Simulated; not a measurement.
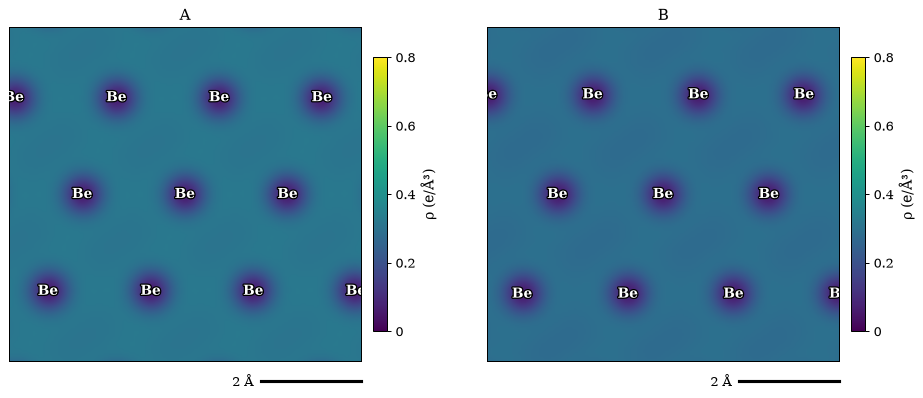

Be. The valence pseudo-density of two cells that differ in size, on the (011̄) plane of each (indices in the axes of the calculation cell), at one length scale and on one colour scale: B has 7.2 Å³ an atom and A 6.6.

All numbers below come from an electronic-structure code, DFT, LDA (PW92), plane waves (420 eV) with PAW, scalar-relativistic.

The density is the valence pseudo-density of a PAW calculation; it isn't the true density close to the nuclei.

The larger cell:

```
Be
1.0
    -1.21458    1.21458    1.21458
     1.21458   -1.21458    1.21458
     1.21458    1.21458   -1.21458
Be
1
Direct
  0.00000 0.00000 0.00000
```

The smaller cell: a = 2.044 Å, b = 2.044 Å, c = 2.044 Å, α = 109.47°, β = 109.47°, γ = 109.47°.

What does the compression do to the bonding and the properties?

From the larger cell to the smaller, the shortest Be–Be contact goes from 2.10 to 2.04 Å, and the density at its midpoint from 0.29 to 0.32 e/Å³; the pressure goes from 6 to 21 GPa.

Of two timed runs behind this, the shorter took 0.56 s of wall time and the longer 0.58 s, on 2 threads of Arm Neoverse V2. The hosts were shared with other jobs. The program was a development build.
